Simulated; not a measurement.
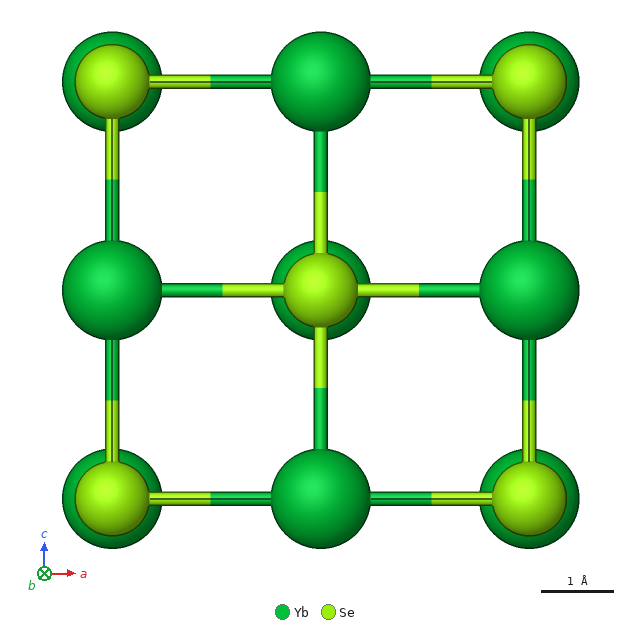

The image is a ball-and-stick drawing of a crystal, viewed along the b axis. The wireframe shows the drawn cell (a repeat of the simulation cell).

Cell parameters: a = 5.86 Å, b = 5.86 Å, c = 5.86 Å, α = 88.85°, β = 90.00°, γ = 90.00°.

The composition is YbSe.

**How many neighbours does Yb have, and of what kind?**

Each Yb has six Se in an octahedral arrangement at about 2.9 Å.

**Describe the bonded network.**

The bonds build a three-dimensional framework.

**Name the symmetric structure of which this is a distorted version.**

Strictly the space group is Immm (No. 71, within 0.01 Å). It is a distorted form of a face-centred cubic structure, space group Fm-3m (No. 225) within 0.25 Å: rock salt (NaCl type).

It goes back to a structure type known for this compound. The cell was then strained or its atoms displaced on purpose. It was the input of a calculation with the program.

Timing: the PBE single point behind this (2 atoms in its input) took 5 s on 2 threads of Arm Neoverse V2, with a peak memory of 0.46 GiB. The host was shared, so the time is rough. The program was a development build.
